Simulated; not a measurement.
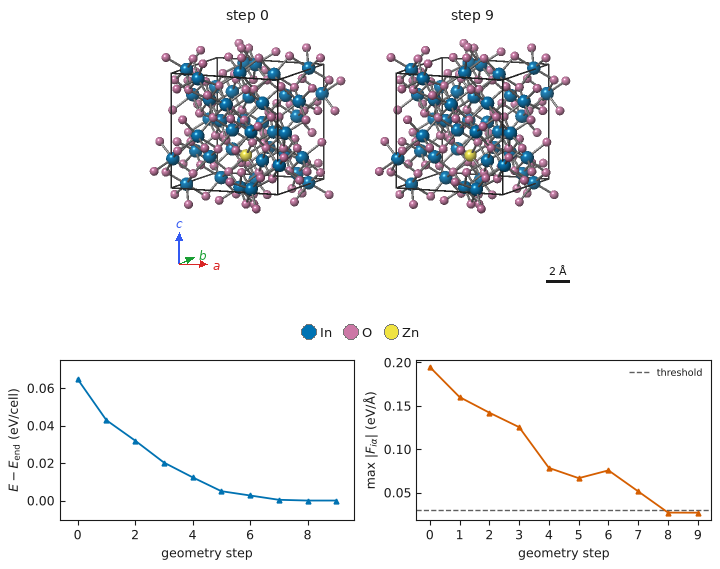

First and last geometry of a relaxation of a defect cell of composition In$_{31}$O$_{48}$Zn, with the history of the run. Style: ball-and-stick. Shown: the cell of the calculation, reduced to other axes, slightly off an axis. Lengths and directions refer to the drawn axes.

All numbers below come from DFT, HSE06, PAW, plane waves. Set-up: plane-wave cutoff 420 eV; k-point mesh 1 × 1 × 1; mesh shifted by (0.25, 0.25, 0.25); collinear spin; atoms relaxed in a fixed cell; force threshold 0.03 eV/Å; at most 80 steps.

Q: What do the curves and the structures tell?

A: It converged. The largest moves, 0.14 Å, are those of O atoms. Largest moves by element: O 0.14 Å, Zn 0.12 Å, In 0.04 Å. The cell doesn't change. Some distances before and after: In–O 2.231 → 2.399 Å, O–Zn 2.021 → 2.094 Å, In–O 2.193 → 2.144 Å, O–Zn 2.168 → 2.135 Å. Among the angles between lasting bonds that change: O–Zn–O 88.2° → 76.1°, O–Zn–O 166.7° → 158.4°, O–Zn–O 166.3° → 158.3°. After 9 geometry steps the energy has fallen by 64.8 meV per cell of the calculation. Largest force component: 0.19 eV/Å at the start, 0.027 eV/Å at the end.

The HSE06 relaxation behind this (80 atoms in its input) took 2.6 min of wall time on one NVIDIA GB200 GPU, with 8 threads of Arm Neoverse V2. Command: `dft run in.yaml --threads 8 --pin off --max-ram 118750MiB --runs-dir r --events-out ev --progress --plain --backend cuda --devices 0, --max-vram 170GiB`. The host was shared with other jobs. The program was a development build.
